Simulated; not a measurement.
# CaZn₂: a failed or faulty run and its cure

System: CaZn₂ (3 atoms in the cell).
Method of run A: DFT, PBE, plane waves, PAW, no spin polarisation.

The structure was built on a prototype by a generator; it need not be a known phase. Some settings of this run were made unusual or wrong on purpose. Text and figures count atoms from 1; the logs count them from 0 in places.

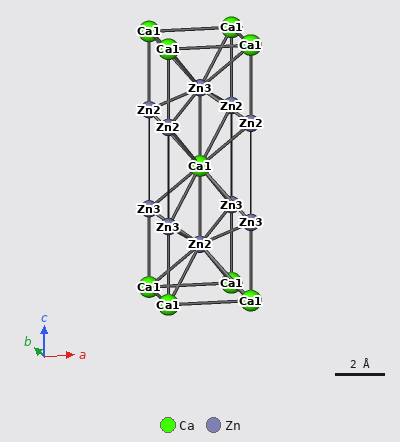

Fig. 1: The structure as given in the input (ball-and-stick view of the cell 2 times as large as that of the calculation, set on its symmetry axes, seen slightly off an axis; atoms are numbered from 1 in the order of the input).

## Input, run A
```yaml
crystal:
  lattice:
    - [-1.7281426033, 1.7281426033, 5.3424318958]
    - [1.7281426033, -1.7281426033, 5.3424318958]
    - [1.7281426033, 1.7281426033, -5.3424318958]
  atoms:
    - { symbol: Ca, position: [0.0, 0.0, 0.0] }
    - { symbol: Zn, position: [0.6939064235, 0.6939064235, 0.0] }
    - { symbol: Zn, position: [0.3060935765, 0.3060935765, 0.0] }
basis:
  ecutwfc: 420
kpoints:
  mp_grid: { grid: [1, 1, 1] }
hamiltonian:
  xc: pbe
scf:
  occupations: { method: gaussian, width: 0.1 }
  max_iter: 100
output:
  forces: true
  eigenvalues: true
  stress: true
relax:
  adjacent_minimum: "off"
  f_tol: 0.01
  max_steps: 80
  cell: { stress_tol: 0.05 }
```

Launched with:
```bash
dft run input.yaml --threads 1 --pin off --max-ram 2560MiB --backend cpu --events-out ev --progress --plain --runs-dir out
```

Hardware: 1 thread of Arm Neoverse V2, 24 GiB of memory available, shared host.

## Output, shortened to warnings, some set-up lines, iterations and results (run A)
```
Basis set: ecut = 420 eV, 1225 PW (Γ), FFT grids on a1+a3, a2+a3, a3, exchange–correlation on 48×48×80 points (8 copies of the dense FFT grid, shifted against one another)
Symmetry: 16 space group operations
k-points: 1
Initial density: superposition of atomic densities (neutral atoms: chi_scale 0, normalization atom), corrected by the library's trained network
[...]
SCF iter   1: F=—  HF=-8459.166840 eV  |F-HF|=—  |Δ(HF+E_count)|=         —  Δρ=2.91e-2  dr2=1.98e0  ethr=1.77e-3  ⟨swp⟩=5.0  Hψ=91  notcnv=0
SCF iter   2: F=—  HF=-8458.332128 eV  |F-HF|=—  |Δ(HF+E_count)|=   8.35e-1  Δρ=1.26e-2  dr2=9.73e-2  ethr=1.77e-3  ⟨swp⟩=3.0  Hψ=47  notcnv=0
SCF iter   3: F=—  HF=-8458.302850 eV  |F-HF|=—  |Δ(HF+E_count)|=   2.93e-2  Δρ=5.38e-3  dr2=1.29e-2  ethr=2.86e-4  ⟨swp⟩=2.0  Hψ=45  notcnv=0
SCF iter   4: F=—  HF=-8458.298908 eV  |F-HF|=—  |Δ(HF+E_count)|=   3.94e-3  Δρ=3.42e-3  dr2=4.49e-3  ethr=3.79e-5  ⟨swp⟩=2.0  Hψ=34  notcnv=0
SCF iter   5: F=—  HF=-8458.297184 eV  |F-HF|=—  |Δ(HF+E_count)|=   1.72e-3  Δρ=7.70e-4  dr2=2.50e-4  ethr=1.32e-5  ⟨swp⟩=2.0  Hψ=39  notcnv=0
[... 186 lines ...]
SCF iter   8: F=—  HF=-8468.947120 eV  |F-HF|=—  |Δ(HF+E_count)|=  2.55e-11  Δρ=7.91e-7  dr2=1.71e-10  ethr=1.00e-12  ⟨swp⟩=3.0  Hψ=37  notcnv=0
SCF iter   9: F=—  HF=-8468.947120 eV  |F-HF|=—  |Δ(HF+E_count)|=  6.55e-11  Δρ=3.44e-7  dr2=3.27e-11  ethr=1.00e-12  ⟨swp⟩=2.0  Hψ=33  notcnv=0
SCF iter  10: F=-8468.947120 eV  HF=-8468.947120 eV  |F-HF|=1.82e-12  |Δ(HF+E_count)|=  2.00e-11  Δρ=7.69e-9  dr2=6.38e-14  ethr=1.00e-12  ⟨swp⟩=5.0  Hψ=93  notcnv=0
SCF 22 converged in 10 iterations: F = -8468.947120 eV  dr2 = 6.38e-14
relax step  22: F+E_penalty+E_count = -8468.94712008 eV  Δ(F+E_penalty+E_count) = -6.532e-9 eV  max|allowed force component| = 1.211e-5 eV/Å  Δτ_max = 0.0000 Å  P = -0.000 …
basis re-selected at this cell: Δ(F+E_penalty+E_count) = -6.532e-9 eV, ΔP = +0.000 GPa vs the last step (what re-selecting the basis moved, of the pressure what is left beyond the Pulay correction that the steps carried, after the strain that the cell walked since its last selection, with what the …
SCF converged after 10 iterations
Free energy (F): -8468.947120 eV
Harris-Foulkes:  -8468.947120 eV  (|F-HF|=1.82e-12)
Internal energy: -8468.947120 eV  (E = F + TS)
E sigma→0 (E₀):  -8468.947120 eV
Fermi energy:    7.148899 eV
--- Per-component energies (eV) ---
  E_band       = -59.944377
  E_kinetic    = 530.567905
  E_local      = -4153.303404  (includes V_loc(G=0)·N_el)
  E_nonlocal   = 1288.395789
  E_hartree    = 1701.801261
  E_xc         = -413.824511
  E_vxc        = -277.721557  (∫ρ·V_xc dr)
  E_paw        = -4510.292270  (= ΣΔE_a)
  E_vpaw       = -851.484897  (= ΣTr[D̂ρ^β])
  E_aug_tail   = -0.000731  (compensation charges beyond the density's cutoff)
  E_ewald      = -2912.291159
  E_smearing   = -0.000000  (= −TS)
  E_closure    = -0.000000  (closes the sum)
  Σ components = -8468.947120   (vs F -8468.947120, Δ=0.00e0)
--- Forces (eV/Å), atoms counted from 1 ---
  atom   1  Ca     0.00000000    -0.00000000     0.00000000
  atom   2  Zn     0.00000000     0.00000000    -0.00001211
  atom   3  Zn     0.00000000     0.00000000     0.00001211
  max |Σ_I F_I| component: 3.39e-21 eV/Å
--- Stress (GPa, compression-positive) ---
       -0.000106      -0.000000       0.000000
       -0.000000      -0.000106       0.000000
        0.000000       0.000000       0.000161
  P = ⅓ Tr σ = -0.0000 GPa (-0.000 kbar)
--- Relaxed structure (19 steps of the walk, 18 accepted, 3 SCFs on fresh bases) ---
  F+E_penalty+E_count = -8468.94712008 eV   max|allowed force component| = 1.211e-5 eV/Å   (the final SCF, on the basis selected at the relaxed cell)
  cell:  # Å, volume = 57.4807 Å³
    - [-1.3197553559322728, 1.3197553559322728, 8.250396453872854]
    - [1.3197553559322728, -1.3197553559322728, 8.250396453872854]
    - [1.3197553559322728, 1.3197553559322728, -8.250396453872854]
  atoms:
    - { symbol: Ca, position: [-3.2449531084835764e-19, -3.244953108483575e-19, 4.2567341568911333e-35] }
    - { symbol: Zn, position: [0.674709010607276, 0.674709010607276, -2.7796388305277466e-35] }
[...]
```

Q: Diagnose this run and give a change of the input that cures it.

A: The input was spoiled on purpose: one k-point for a small cell (`kpoints.mp_grid.grid`). One point cannot sample the zone of a small cell. The program still converged, but the numbers can't be taken as results for the intended system.

A run of the same system that converges differs from this input as follows (lines with − go, lines with + come):
```diff
-  mp_grid: { grid: [1, 1, 1] }
+  mp_grid: { grid: [18, 18, 18] }
-  max_iter: 100
```

## Output, shortened to warnings, some set-up lines, iterations and results (run B)
```
Basis set: ecut = 420 eV, 1225 PW (Γ), FFT grids on a1+a3, a2+a3, a3, exchange–correlation on 48×48×80 points (8 copies of the dense FFT grid, shifted against one another)
Symmetry: 16 space group operations
k-points: 480 of 5832
Initial density: superposition of atomic densities (neutral atoms: chi_scale 0, normalization atom), corrected by the library's trained network
[...]
SCF iter   1: F=—  HF=-8455.449850 eV  |F-HF|=—  |Δ(HF+E_count)|=         —  Δρ=1.53e-3  dr2=2.20e-3  ethr=1.77e-3  ⟨swp⟩=7.2  Hψ=52869  notcnv=0
SCF iter   2: F=—  HF=-8455.450578 eV  |F-HF|=—  |Δ(HF+E_count)|=   7.28e-4  Δρ=9.52e-4  dr2=7.70e-4  ethr=6.46e-6  ⟨swp⟩=2.6  Hψ=20884  notcnv=0
SCF iter   3: F=—  HF=-8455.450679 eV  |F-HF|=—  |Δ(HF+E_count)|=   1.02e-4  Δρ=7.15e-4  dr2=1.99e-4  ethr=2.27e-6  ⟨swp⟩=2.0  Hψ=16231  notcnv=0
SCF iter   4: F=—  HF=-8455.450601 eV  |F-HF|=—  |Δ(HF+E_count)|=   7.84e-5  Δρ=1.62e-4  dr2=2.14e-5  ethr=5.86e-7  ⟨swp⟩=2.0  Hψ=15773  notcnv=0
SCF iter   5: F=—  HF=-8455.450605 eV  |F-HF|=—  |Δ(HF+E_count)|=   4.41e-6  Δρ=6.72e-5  dr2=2.43e-6  ethr=6.30e-8  ⟨swp⟩=2.0  Hψ=16142  notcnv=0
[... 20 lines ...]
SCF iter   3: F=—  HF=-8455.450921 eV  |F-HF|=—  |Δ(HF+E_count)|=   1.02e-7  Δρ=2.83e-6  dr2=1.46e-9  ethr=8.55e-12  ⟨swp⟩=2.0  Hψ=14995  notcnv=0
SCF iter   4: F=—  HF=-8455.450921 eV  |F-HF|=—  |Δ(HF+E_count)|=   2.54e-8  Δρ=7.75e-7  dr2=1.67e-10  ethr=4.30e-12  ⟨swp⟩=2.4  Hψ=16156  notcnv=0
SCF iter   5: F=-8455.450921 eV  HF=-8455.450921 eV  |F-HF|=9.64e-11  |Δ(HF+E_count)|=   1.87e-9  Δρ=1.88e-7  dr2=1.40e-11  ethr=1.00e-12  ⟨swp⟩=4.4  Hψ=47629  notcnv=0
SCF 4 converged in 5 iterations: F = -8455.450921 eV  dr2 = 1.40e-11
relax step   4: F+E_penalty+E_count = -8455.45092087 eV  Δ(F+E_penalty+E_count) = -5.086e-6 eV  max|allowed force component| = 4.105e-4 eV/Å  Δτ_max = 0.0000 Å  P = -0.007 …
basis re-selected at this cell: Δ(F+E_penalty+E_count) = -5.086e-6 eV, ΔP = +0.000 GPa vs the last step (what re-selecting the basis moved, of the pressure what is left beyond the Pulay correction that the steps carried, after the strain that the cell walked since its last selection, with what the …
SCF converged after 5 iterations
Free energy (F): -8455.450921 eV
Harris-Foulkes:  -8455.450921 eV  (|F-HF|=9.64e-11)
Internal energy: -8455.443636 eV  (E = F + TS)
E sigma→0 (E₀):  -8455.447279 eV
Entropy (-TS):   -0.007284 eV (-2.428 meV/atom)
Fermi energy:    8.499660 eV
--- Per-component energies (eV) ---
  E_band       = -87.877430
  E_kinetic    = 539.400838
  E_local      = -4256.324062  (includes V_loc(G=0)·N_el)
  E_nonlocal   = 1283.491112
  E_hartree    = 1733.566950
  E_xc         = -412.099892
  E_vxc        = -275.487419  (∫ρ·V_xc dr)
  E_paw        = -4506.727854  (= ΣΔE_a)
  E_vpaw       = -846.091076  (= ΣTr[D̂ρ^β])
  E_aug_tail   = -0.000735  (compensation charges beyond the density's cutoff)
  E_ewald      = -2836.749994
  E_smearing   = -0.007284  (= −TS)
  E_closure    = -0.000000  (closes the sum)
  Σ components = -8455.450921   (vs F -8455.450921, Δ=0.00e0)
--- Forces (eV/Å), atoms counted from 1 ---
  atom   1  Ca     0.00000000     0.00000000     0.00000000
  atom   2  Zn     0.00000000    -0.00000000     0.00041051
  atom   3  Zn    -0.00000000     0.00000000    -0.00041051
  max |Σ_I F_I| component: 3.47e-18 eV/Å
--- Stress (GPa, compression-positive) ---
       -0.000408       0.000000       0.000000
        0.000000      -0.000408       0.000000
        0.000000      -0.000000      -0.019190
  P = ⅓ Tr σ = -0.0067 GPa (-0.067 kbar)
--- Relaxed structure (3 steps of the walk, 3 accepted, 1 SCFs on fresh bases) ---
  F+E_penalty+E_count = -8455.45092087 eV   max|allowed force component| = 4.105e-4 eV/Å   (the final SCF, on the basis selected at the relaxed cell)
  cell:  # Å, volume = 63.8275 Å³
    - [-1.7290872598005547, 1.7290872598005547, 5.337203330506936]
    - [1.7290872598005547, -1.7290872598005547, 5.337203330506936]
    - [1.7290872598005547, 1.7290872598005547, -5.337203330506936]
  atoms:
    - { symbol: Ca, position: [-2.140772889899651e-35, -4.984944257964124e-35, -6.675096067906415e-35] }
[...]
```

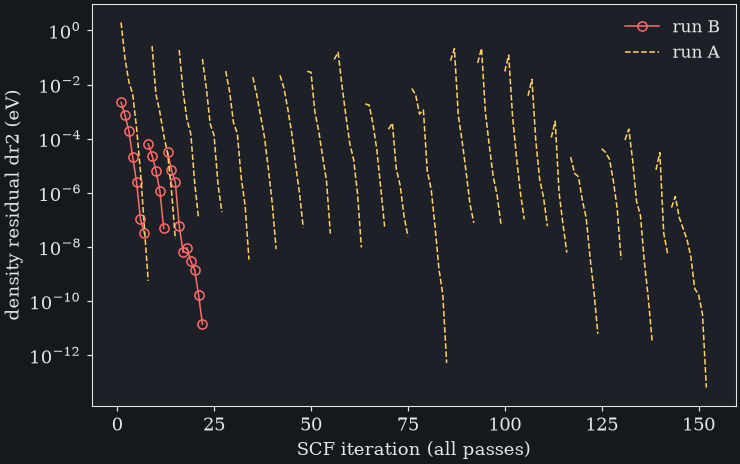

Fig. 2: Convergence of the two runs: density residual dr2 against the SCF iteration. A break in a curve parts two SCF passes. Run B takes 22 iterations in all, and run A takes 152.

## The two runs side by side

```tsv
quantity	run A	run B
outcome	converged	converged
free energy per atom (eV)	−2822.9824	−2818.4836
energy per atom, smearing taken to zero (eV)	−2822.9824	−2818.4824
gap on the mesh (eV)	3.03	0.00
pressure (GPa)	0.00	−0.01
volume per atom (Å³)	19.16	21.28
largest force (eV/Å)	0.000	0.000
SCF iterations	152	22
irreducible k-points	1	480
wall time (shared host)	7.5 s	1.7 min
```

The free energy of run B is 4498.7 meV per atom higher, which comes mainly from the change of mesh; a solver setting shouldn't move a converged energy. The gap of 3.03 eV on the mesh closes. Between meshes this is a matter of sampling: the true gap is no larger than the smaller value. The volume per atom goes from 19.16 to 21.28 Å³. The SCF takes 22 iterations over all geometry steps against 152. The irreducible k-points go from 1 to 480. On the same kind of shared host run B took about 14 times as long.
